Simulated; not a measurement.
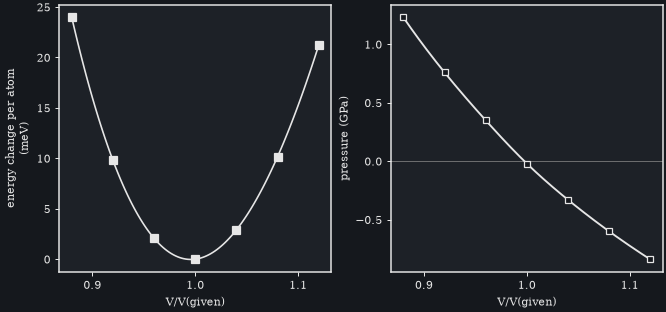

The figure shows the energy change per atom and pressure against V/V(given) for Ba, space group P6/mmm (No. 191).

Cell as given: a = 6.989 Å, b = 6.989 Å, c = 4.160 Å, α = 90.00°, β = 90.00°, γ = 120.00°; 3 atoms.

Method: plane-wave DFT, scalar-relativistic PAW made under PBE with cores redone for the functional, no dispersion; the given relaxed cell is scaled uniformly, energy at zero smearing counts from the unscaled cell, pressure at the given Fermi-Dirac smearing is positive in compression. Level: PBEsol, no spin polarisation.

- wave cutoff: 420 eV
- smearing width: 0.1 eV
- k mesh: 7×7×10

V(given) is 58.65 Å³/atom.

The numbers behind the figure:

```
V/V(given)  energy change per atom (meV)  pressure (GPa)
      0.88                         23.97            1.23
      0.92                          9.81            0.76
      0.96                          2.07            0.35
      1.00                          0.00           -0.02
      1.04                          2.91           -0.33
      1.08                         10.17           -0.60
      1.12                         21.22           -0.84
```

Cost: 7 timed runs behind this (PBEsol equation of state; inputs of 3 atoms) took 4.6 to 11 s of wall time each (median 7.4 s), on 2 threads (processor not recorded). The program was a development build.
